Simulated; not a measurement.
# Zn: a failed or faulty run and its cure

System: Zn (Pm-3m, 1 atom in the cell).
Method of run A: DFT, PBE, all-electron datasets made for the crystal.

Text and figures count atoms from 1; the logs count them from 0 in places.

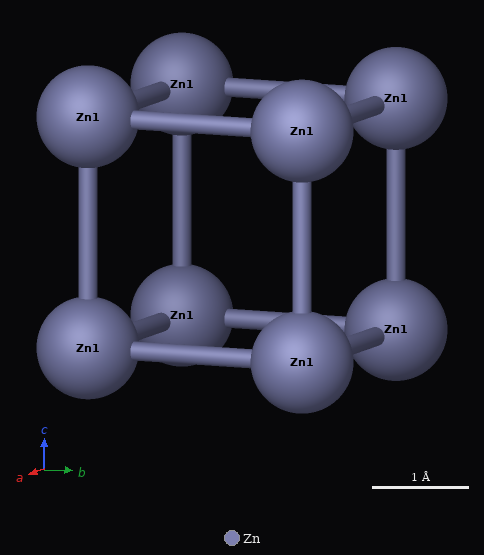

Figure 1. The structure (ball-and-stick view of the cell of the calculation, seen slightly off an axis; atoms are numbered from 1 in the order of the input). Near neighbours in the crystal (not all of them lie inside the picture): Zn has 6 Zn at 2.44 Å.

**Input, run A**
```yaml
crystal:
  lattice:
    - [2.4410052518, 0.0, 0.0]
    - [0.0, 2.4410052518, 0.0]
    - [0.0, 0.0, 2.4410052518]
  atoms:
    - { symbol: Zn, position: [0.0, 0.0, 0.0] }
kpoints:
  mp_grid: { grid: [17, 17, 17] }
scf:
  occupations: { method: fermi_dirac, width: 0.08 }
  algorithm: direct_min
hamiltonian:
  xc: pbe
  pseudopotentials: { kind: all_electron, datasets: crystal }
output:
  forces: true
  stress: true
  eigenvalues: true
```

Command:
```bash
dft run input.yaml --threads 1 --pin off --max-ram 2048MiB --backend cpu --events-out ev --progress --plain --runs-dir out
```

Hardware: 1 thread of Intel Xeon (Granite Rapids), 64 GiB of memory available, shared host.

**Output (run A)**
```
Error: hamiltonian.pseudopotentials.datasets: crystal, beside a feature not held to (scf.algorithm: direct_min / scf.convergence.dm_fallback; scf.algorithm: direct_min) — the datasets of this kind: all_electron run are made for its crystal, and no such run has been held to what stands beside, or a reason given rules it out; change each as told or leave it out, or set another kind (and leave the keys of all_electron out)
```

Question: Diagnose this run and give a change of the input that cures it.

Answer: Settings noted for this run: scf.algorithm = "direct_min". The program refused the input: “hamiltonian.pseudopotentials.datasets: crystal, beside a feature not held to (scf.algorithm: direct_min / scf.convergence.dm_fallback; scf.algorithm: direct_min) — the datasets of this kind: all_electron run are made for its crystal, and no such run has been held to what stands beside, or a reason given rules it out …”

A run of the same system that converges differs from this input as follows (lines with − go, lines with + come):
```diff
-  algorithm: direct_min
```

**Output, shortened to warnings, some set-up lines, iterations and results (run B)**
```
Basis set: ecut = 320 eV, 179 PW (Γ), exchange–correlation on 30×30×30 points (8 copies of the dense FFT grid, shifted against one another)
Symmetry: 48 space group operations
k-points: 165 of 4913
Initial density: superposition of atomic densities (neutral atoms: chi_scale 0, normalization atom)
[...]
SCF iter   1: F=—  HF=-48872.719527 eV  |F-HF|=—  |Δ(HF+E_count)|=         —  Δρ=4.68e-2  dr2=2.92e-1  ethr=2.53e-3  ⟨swp⟩=2.7  Hψ=9660  notcnv=0
SCF iter   2: F=—  HF=-48872.651155 eV  |F-HF|=—  |Δ(HF+E_count)|=   6.84e-2  Δρ=1.47e-2  dr2=3.36e-2  ethr=2.43e-3  ⟨swp⟩=2.7  Hψ=3472  notcnv=0  defer=1
SCF iter   3: F=—  HF=-48872.627179 eV  |F-HF|=—  |Δ(HF+E_count)|=   2.40e-2  Δρ=1.08e-2  dr2=1.66e-2  ethr=2.80e-4  ⟨swp⟩=2.0  Hψ=3913  notcnv=0  defer=3
SCF iter   4: F=—  HF=-48872.623568 eV  |F-HF|=—  |Δ(HF+E_count)|=   3.61e-3  Δρ=2.25e-3  dr2=3.43e-4  ethr=2.78e-6  ⟨swp⟩=2.0  Hψ=7516  notcnv=0  defer=2
SCF iter   5: F=—  HF=-48872.623891 eV  |F-HF|=—  |Δ(HF+E_count)|=   3.23e-4  Δρ=1.19e-3  dr2=1.02e-4  ethr=2.78e-6  ⟨swp⟩=2.9  Hψ=2862  notcnv=0
SCF iter   6: F=—  HF=-48872.623978 eV  |F-HF|=—  |Δ(HF+E_count)|=   8.72e-5  Δρ=6.82e-5  dr2=2.73e-7  ethr=8.46e-7  ⟨swp⟩=3.0  Hψ=2989  notcnv=0
SCF iter   7: F=—  HF=-48872.623979 eV  |F-HF|=—  |Δ(HF+E_count)|=   5.16e-7  Δρ=1.77e-5  dr2=1.66e-8  ethr=2.28e-9  ⟨swp⟩=3.0  Hψ=3372  notcnv=0
SCF iter   8: F=-48872.623979 eV  HF=-48872.623979 eV  |F-HF|=5.09e-11  |Δ(HF+E_count)|=   1.38e-8  Δρ=4.48e-7  dr2=3.49e-11  ethr=1.38e-10  ⟨swp⟩=2.9  Hψ=2946  notcnv=0
SCF 1 converged in 8 iterations: F = -48872.623978 eV  dr2 = 3.49e-11
  Residual-converged pass: ⟨swp⟩=3.0  Hψ=3201  notcnv=0  max |occ|·‖R‖ = 3.7e-6 eV (tolerance 3.7e-6 eV)  dr2=3.68e-11  dr2_onsite=7.64e-11  max |Δocc| = 1.1e-9
SCF converged after 8 iterations
Free energy (F): -48872.623978 eV
Harris-Foulkes:  -48872.623978 eV  (|F-HF|=5.09e-11)
Internal energy: -48872.617391 eV  (E = F + TS)
E sigma→0 (E₀):  -48872.620684 eV
Entropy (-TS):   -0.006587 eV (-6.587 meV/atom)
Past the cutoff: the bands carry plane waves up to 1.75 times it, of which those up to 1.5 times it add -0.000306 eV an atom, each by itself; the spheres take 0.000398 eV an atom off the energy for waves past 1.75 times it
By the cutoff:   a pressure is off by up to 0.010 GPa (1.2 times the spheres' own share and the shells' term, over an atom's volume, and 0.004 GPa: a bound that held against runs at twice the plane waves)
Past the cutoffs: a stress includes 0.0019 GPa for waves and charges beyond them, in addition to the slope of what the spheres take
In the spheres:  the bands' charges fall short by 4.1e-7 e at most (sound up to 1e-3), those of shells solved beside the bands by 2.3e-8 e (sound up to 5e-4)
Fermi energy:    14.477583 eV
--- Per-component energies (eV) ---
  E_band       = 88.895170
  E_kinetic    = 88.808594
  E_local      = -3055.631419  (includes V_loc(G=0)·N_el)
  E_nonlocal   = -45.963353
  E_hartree    = 1552.943349
  E_xc         = -36.834520
  E_vxc        = -45.362729  (∫ρ·V_xc dr)
  E_paw        = -51472.843637  (= ΣΔE_a)
  E_vpaw       = -7403.225557  (= ΣTr[D̂ρ^β])
  E_ewald      = -3347.479715
  E_smearing   = -0.006587  (= −TS)
  E_closure    = 7444.383310  (closes the sum)
  Σ components = -48872.623978   (vs F -48872.623978, Δ=0.00e0)
  The terms above E_closure are by the made datasets' own strengths, without shells solved beside the bands.
--- Forces (eV/Å), atoms counted from 1 ---
  atom   1  Zn    -0.00000000     0.00000000    -0.00000000
  max |Σ_I F_I| component: 3.20e-31 eV/Å
--- Stress (GPa, compression-positive) ---
       18.931315       0.000000       0.000000
        0.000000      18.931315       0.000000
        0.000000       0.000000      18.931315
  P = ⅓ Tr σ = 18.9313 GPa (189.313 kbar)
  It holds what live shells' own plane waves past their cutoff add
```

**The two runs side by side**

| quantity | run A | run B |
| --- | --- | --- |
| outcome | refused | converged |
| free energy per atom (eV) | – | −48872.6240 |
| pressure (GPa) | – | 18.93 |
| volume per atom (Å³) | – | 14.54 |
| largest force (eV/Å) | – | 0.000 |
| SCF iterations | – | 8 |
| irreducible k-points | – | 165 |
| plane waves at Γ | – | 179 |

Notes on run B: The cell is under a pressure of 18.9 GPa at this level, so it is not at its volume of zero pressure.
